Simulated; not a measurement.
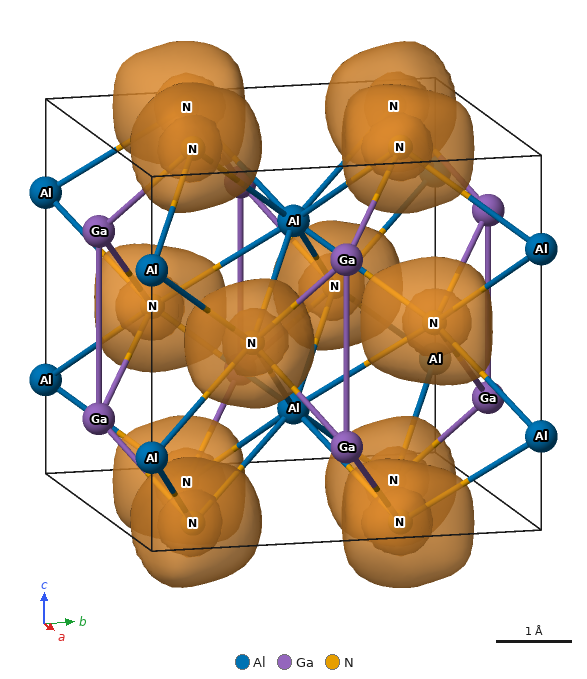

Figure. AlGaN$_{2}$. Isosurface of the ELF at 0.7 (orange), seen slightly off an axis. Core shells and regions of very low density are left out. Sticks mark near contacts.

Space group I4/mcm; a structure from a database of computed crystals, not necessarily the ambient phase; started from the NaAlTe2-140 prototype, which need not be the ambient phase.

All numbers below come from an electronic-structure code, DFT, r2SCAN+rVV10, plane waves, PAW.

The calculation's input:

```
crystal:
  lattice:
    - [-2.7164572058, 2.7164572058, 2.572478532]
    - [2.7164572058, -2.7164572058, 2.572478532]
    - [2.7164572058, 2.7164572058, -2.572478532]
  atoms:
    - { symbol: Al, position: [0.75, 0.75, 0.0] }
    - { symbol: Al, position: [0.25, 0.25, 0.0] }
    - { symbol: Ga, position: [0.25, 0.75, 0.5] }
    - { symbol: Ga, position: [0.75, 0.25, 0.5] }
    - { symbol: "N", position: [0.1899892181, 0.6899892181, 0.8799784362] }
    - { symbol: "N", position: [0.6899892181, 0.8100107819, 0.5] }
    - { symbol: "N", position: [0.3100107819, 0.1899892181, 0.5] }
    - { symbol: "N", position: [0.8100107819, 0.3100107819, 0.1200215638] }
kpoints:
  mp_grid: { grid: [8, 8, 8] }
  band_path:
    path:
      - [0.0, 0.0, 0.0]
      - [0.0, 0.0, 0.5]
      - [-0.5, 0.5, 0.5]
      - [0.4742011271, 0.4742011271, -0.4742011271]
      - [-0.4742011271, 0.5257988729, 0.4742011271]
      - [0.25, 0.25, 0.25]
      - [0.0, 0.5, 0.0]
    npoints: 1
hamiltonian:
  xc: r2scan
  dispersion: rvv10
scf:
  occupations: { method: fermi_dirac, width: 0.03 }
  n_extra_bands: 6
output:
  forces: true
  stress: true
  eigenvalues: true
  write_density: true
  write_potential: true
  elf: true
  volumetric_format: npy
```

Launched as:

```sh
dft run input.yaml --threads 4 --pin off --max-ram 4608MiB --backend cpu --events-out ev --progress --plain --runs-dir out
```

Below, planes, directions and counts refer to the conventional cell (a = 5.43 Å, b = 5.43 Å, c = 5.14 Å, α = 90.00°, β = 90.00°, γ = 90.00°).

> What do the ELF domains correspond to?

At this value the surface marks out eight regions wrapped around N (the valence shell of each), counted in one cell of 16 atoms. Any copies at cell faces, edges or corners count once. Along the contacts the grid gives the following. Ga–N (1.95 Å): the ELF peaks at about 0.85 in the valence shell of N, 0.6 Å from its nucleus, and is about 0.45 at the midpoint. Al–N (2.36 Å): the ELF peaks at about 0.85 in the valence shell of N, 0.7 Å from its nucleus, and is about 0.65 at the midpoint.

Run time: the r2SCAN+rVV10 single point behind this (8 atoms in its input) took 6.4 s on 4 threads of Intel Xeon Platinum 8488C (Sapphire Rapids), with a peak memory of 0.83 GiB. The host was shared, so the time is rough. The program was a development build.
